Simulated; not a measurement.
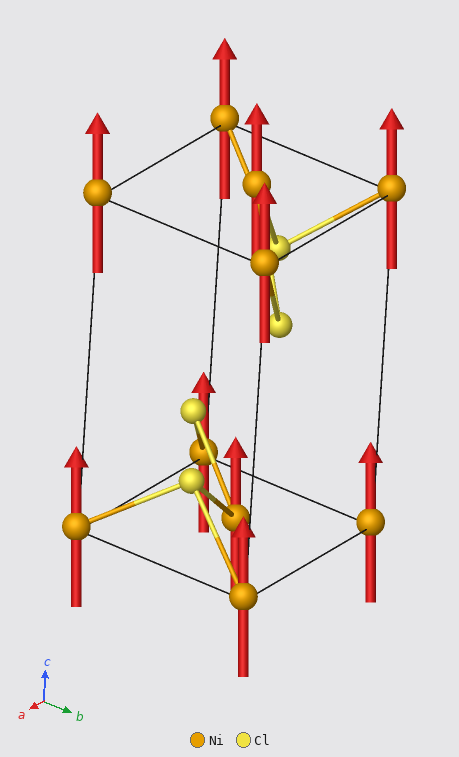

The image is a ball-and-stick drawing of a crystal, viewed slightly off an axis. The edges of the simulation cell are marked. Arrows are the site magnetic moments above 0.25 μB (those induced on non-metal atoms are left out); longer means larger, and red and blue are up and down (without spin-orbit coupling the axis itself is arbitrary).

This is the lowest state found for NiCl2. Results below were computed with DFT, PAW plane waves, r2SCAN+U; the settings were plane waves up to 500 eV, a 3×6×3 grid in reciprocal space, Fermi-Dirac smearing of 0.1 eV, U_eff = 3.66 eV on Ni d, inter-site V terms, collinear spins.

**Characterise the magnetic order.**

Ferromagnetic (within this cell). Site moments: 2 Ni +1.6 to +1.7 μB. The net spin moment of the whole cell is 4.0 μB, including what lies between the atoms and on sites without an arrow.

The geometry is that of a known structure type with the cell strained and the atoms shaken on purpose, without relaxation. It was run through an electronic-structure code as a DFT input.

At this level of theory the cell isn't at rest (force components up to 1.7 eV/Å), so its distances can differ from those at equilibrium, the more so the softer the solid, and its magnetic state may change on relaxation.

Cost: the run behind this (6 atoms in its input) took 2.1 min (wall time) on one thread (processor not recorded). The program was a development build.
